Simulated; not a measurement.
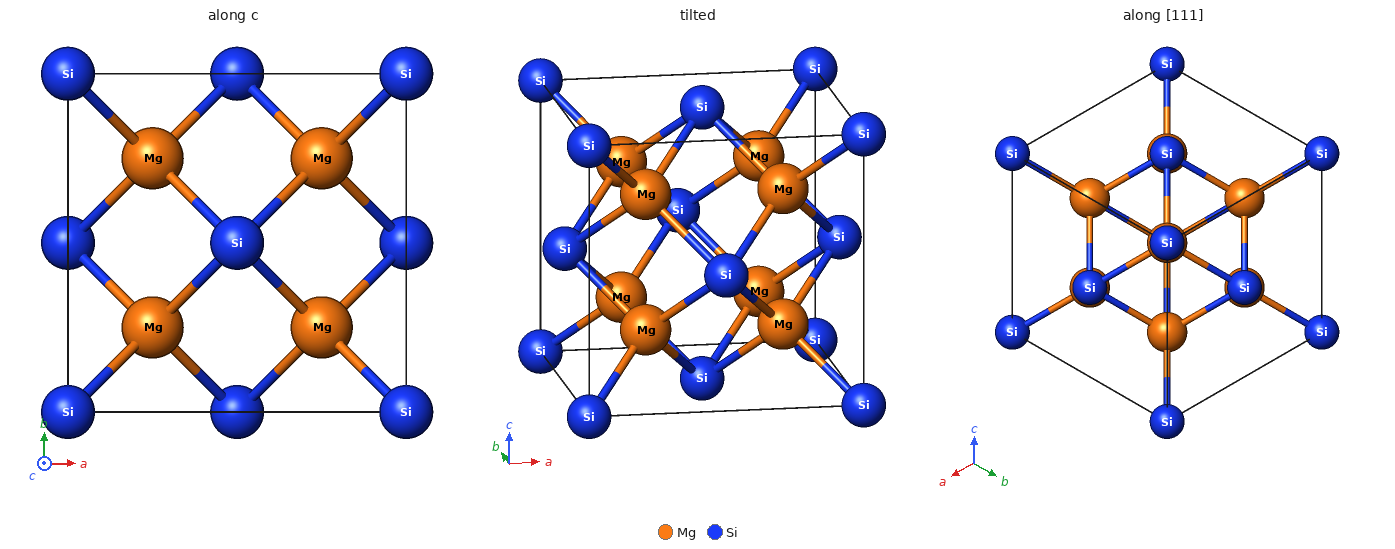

Ball-and-stick drawing of the structure, looking along the c axis, slightly off an axis and along [111]. The edges of the conventional unit cell are marked.

The cell measures a = 6.366 Å, b = 6.366 Å, c = 6.366 Å, α = 90.00°, β = 90.00°, γ = 90.00°.

Sticks join Mg–Si up to 3.28 Å (cut-off distances).

The composition is Mg2Si.

Q: What lattice type does the structure have?

A: Face-centred cubic.

Q: Determine the space group.

A: Fm-3m (No. 225), with Mg on 8c and Si on 4a.

Q: Which textbook structure type do you recognise?

A: Antifluorite.

Q: In how many dimensions do the bonds extend?

A: The bonds build a three-dimensional framework.

The structure was taken from a textbook structure type filled with these elements (whether it is the usual form wasn't checked). The geometry was optimised with DFT PBE, scalar-relativistic, plane waves, PAW.

The PBE cell relaxation behind this (3 atoms in its input) needed 7.8 s of wall time on one thread of Arm Neoverse V1, with a peak memory of 0.34 GiB. The host was shared with other jobs. The program was a development build.
